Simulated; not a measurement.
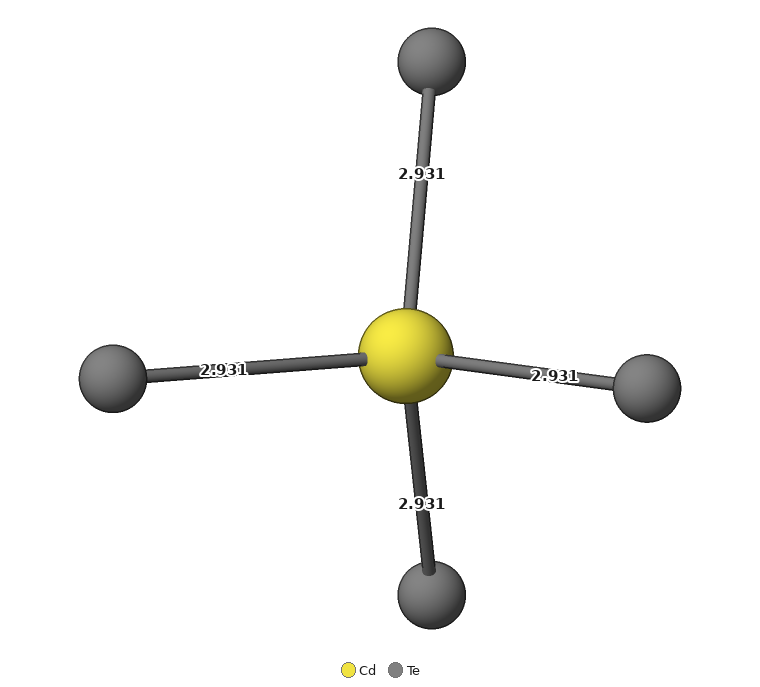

The surroundings of site Cd1 (at 0.000, 0.000, 0.000) in CdTe in space group P4/nmm, with bond lengths in Å.

The cell is taken from the end point of a relaxation with DFT PBE, scalar-relativistic, plane waves, PAW; the starting structure was generated, so it need not be a known form of this composition.

```
CELL_PARAMETERS angstrom
4.70228 0.00000 0.00000
0.00000 4.70228 0.00000
0.00000 0.00000 6.49345
ATOMIC_POSITIONS crystal
Cd 0.00000 0.00000 0.00000
Cd 0.50000 0.50000 0.00000
Te 0.50000 0.00000 0.73053
Te 0.00000 0.50000 0.26947
```

Bond valence s = exp((R0 − d)/b), R0 fitted to published crystal structures with b = 0.37 Å; R0 in Å: Cd2+–Te 2.556.

Question: Calculate the bond-valence sum of Cd1 from the bonds drawn.

Answer: 4 × 0.363 = 1.45 v.u., against a formal valence of 2: underbonded (bonds long for this ion) by 0.55.

Question: And over the whole structure?

Answer:
```csv
site,"x, y, z",formal valence,bond-valence sum,difference
Cd1,"0.000, 0.000, 0.000",+2,1.45,-0.55
Te1,"0.500, 0.000, 0.731",−2,1.45,-0.55
```

These sums include all anions within 5 Å. The global instability index (root mean square of the differences over all atoms) is 0.55 v.u.: above 0.2, which by the usual rule of thumb marks a strained structure. Cells relaxed with PBE tend to have slightly long bonds, which lowers the sums.

Cost: the PBE cell relaxation behind this (4 atoms in its input) needed 76 s of wall time on one thread of Arm Neoverse V2, with a peak memory of 0.47 GiB. Command: `dft run input.yaml --threads 1 --pin off --max-ram 2048MiB --backend cpu --events-out ev --progress --plain --runs-dir out`. The host was shared, so the time is rough. The program was a development build.
